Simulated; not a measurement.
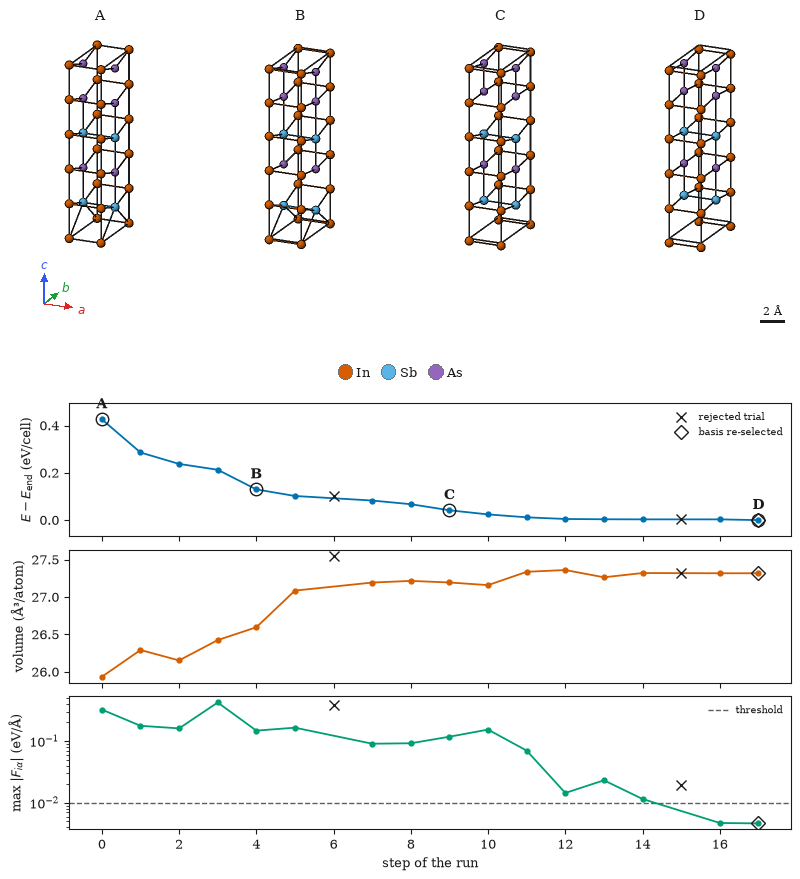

Frames of a relaxation of a crystal of In₅Sb₂As₃ (a generated structure, set up in Pmm2), marked on the history of the run. The picture is a ball-and-stick view of the cell of the calculation, seen from a free direction.

These are results of DFT PBE, scalar-relativistic, plane waves, PAW, not measurements. (plane-wave cutoff 420 eV; k-point mesh 12 × 8 × 4; occupations gaussian; smearing width 0.1 eV; no spin polarisation; cell and atoms relaxed; force threshold 0.01 eV/Å; at most 80 steps)

**What happens along the run?**

The atom that moves furthest relative to the cell is an As atom (0.69 Å along +c). By element the largest moves are As 0.69 Å, Sb 0.60 Å, In 0.42 Å. The volume changes by +5.3 %, with a 2.949 → 2.954 Å (+0.2 %), b 5.677 → 6.013 Å (+5.9 %), c 15.490 → 15.376 Å (−0.7 %). Among the contacts that change: In–Sb 3.668 → 4.463 Å, As–As 3.098 → 2.477 Å, As–Sb 3.098 → 3.601 Å, As–Sb 3.098 → 2.858 Å. New near contacts form: As–As (3.10 → 2.48 Å). Among the angles between lasting bonds that change: As–In–As 149.5° → 179.7°, In–As–In 149.5° → 179.7°, In–In–As 105.3° → 84.6°. The space group stays Pmm2 (No. 25). The energy falls by 0.426 eV per cell of the calculation in 14 accepted moves (17 points after the start). The largest force component goes from 0.32 to 0.0046 eV/Å. The pressure goes from 0.64 to 0.00 GPa. The line search rejected the trial steps at points 6, 15 of the run, counted from 0. The SCF was repeated once at an unchanged geometry on a basis and grid sized afresh for the cell, which shifted the energy by 3.0 meV per cell of the calculation at most. The run took 70 min on 1 thread of Intel(R) Xeon(R) Platinum 8488C (Sapphire Rapids), with other jobs on the host, peak memory 1.9 GiB. Energy changes below include the shifts from bases selected anew. From step 0 to 4: an As atom moves most (0.36 Å), volume +2.6 %, energy −0.296 eV per cell of the calculation. From step 4 to 9: a Sb atom moves most (0.41 Å), volume +2.3 %, energy −88.3 meV per cell of the calculation. From step 9 to 17: a Sb atom moves most (0.45 Å), volume +0.5 %, energy −41.5 meV per cell of the calculation.

```json
{"step": "0", "E − E(0), meV/atom": "0.00", "largest force component, eV/Å": "0.3223", "pressure, GPa": "0.64", "volume, Å³/atom": "25.934", "note": ""}
{"step": "1", "E − E(0), meV/atom": "-14.03", "largest force component, eV/Å": "0.1761", "pressure, GPa": "-0.16", "volume, Å³/atom": "26.292", "note": ""}
{"step": "2", "E − E(0), meV/atom": "-18.87", "largest force component, eV/Å": "0.1600", "pressure, GPa": "0.39", "volume, Å³/atom": "26.153", "note": ""}
{"step": "3", "E − E(0), meV/atom": "-21.33", "largest force component, eV/Å": "0.4196", "pressure, GPa": "0.43", "volume, Å³/atom": "26.425", "note": ""}
{"step": "4", "E − E(0), meV/atom": "-29.65", "largest force component, eV/Å": "0.1472", "pressure, GPa": "0.48", "volume, Å³/atom": "26.596", "note": ""}
{"step": "5", "E − E(0), meV/atom": "-32.43", "largest force component, eV/Å": "0.1642", "pressure, GPa": "0.21", "volume, Å³/atom": "27.086", "note": ""}
{"step": "6", "E − E(0), meV/atom": "-32.27", "largest force component, eV/Å": "0.3840", "pressure, GPa": "-0.71", "volume, Å³/atom": "27.550", "note": "rejected"}
{"step": "7", "E − E(0), meV/atom": "-34.36", "largest force component, eV/Å": "0.0904", "pressure, GPa": "-0.04", "volume, Å³/atom": "27.194", "note": ""}
{"step": "8", "E − E(0), meV/atom": "-35.90", "largest force component, eV/Å": "0.0919", "pressure, GPa": "-0.02", "volume, Å³/atom": "27.216", "note": ""}
{"step": "9", "E − E(0), meV/atom": "-38.47", "largest force component, eV/Å": "0.1173", "pressure, GPa": "-0.06", "volume, Å³/atom": "27.195", "note": ""}
{"step": "10", "E − E(0), meV/atom": "-40.23", "largest force component, eV/Å": "0.1529", "pressure, GPa": "0.22", "volume, Å³/atom": "27.159", "note": ""}
{"step": "11", "E − E(0), meV/atom": "-41.45", "largest force component, eV/Å": "0.0698", "pressure, GPa": "0.01", "volume, Å³/atom": "27.337", "note": ""}
{"step": "12", "E − E(0), meV/atom": "-42.16", "largest force component, eV/Å": "0.0144", "pressure, GPa": "-0.06", "volume, Å³/atom": "27.361", "note": ""}
{"step": "13", "E − E(0), meV/atom": "-42.28", "largest force component, eV/Å": "0.0231", "pressure, GPa": "0.11", "volume, Å³/atom": "27.264", "note": ""}
{"step": "14", "E − E(0), meV/atom": "-42.32", "largest force component, eV/Å": "0.0115", "pressure, GPa": "0.01", "volume, Å³/atom": "27.321", "note": ""}
{"step": "15", "E − E(0), meV/atom": "-42.31", "largest force component, eV/Å": "0.0194", "pressure, GPa": "-0.02", "volume, Å³/atom": "27.324", "note": "rejected"}
{"step": "16", "E − E(0), meV/atom": "-42.32", "largest force component, eV/Å": "0.0047", "pressure, GPa": "0.00", "volume, Å³/atom": "27.318", "note": ""}
{"step": "17", "E − E(0), meV/atom": "-42.63", "largest force component, eV/Å": "0.0046", "pressure, GPa": "0.00", "volume, Å³/atom": "27.318", "note": "same geometry, new basis"}
```
